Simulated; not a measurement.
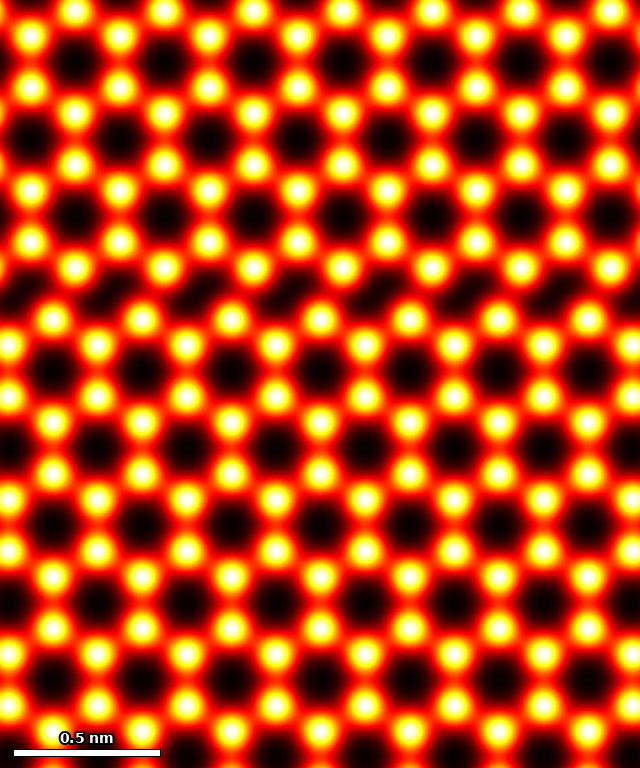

Z-contrast image of Ge (P6_3/mmc, No. 194) along [001]. The image is simulated as a sum over atoms of Z^1.6, blurred by a 1.20 Å probe (no channelling). The probe carries 15 % of its weight in a tail 2.5 times as wide.

One planar defect was built into the perfect crystal by geometry alone, without relaxation. Host structure: the input geometry of an electronic-structure calculation (not necessarily at equilibrium); the starting structure was generated, so it need not be a known form of this composition.

> Find the planar defect and say what kind it is.

A planar fault (a stacking fault) runs horizontally about 10 Å below the top edge. The part above it is shifted along the boundary by 1/4 of the 3.07 Å repeat of the rows (0.8 Å to the right, the same as 2.3 Å to the left); both parts keep the same orientation.

Timing: the calculation behind this (2 atoms in its input) needed 11 s of wall time on one thread (processor not recorded). The program was a development build.
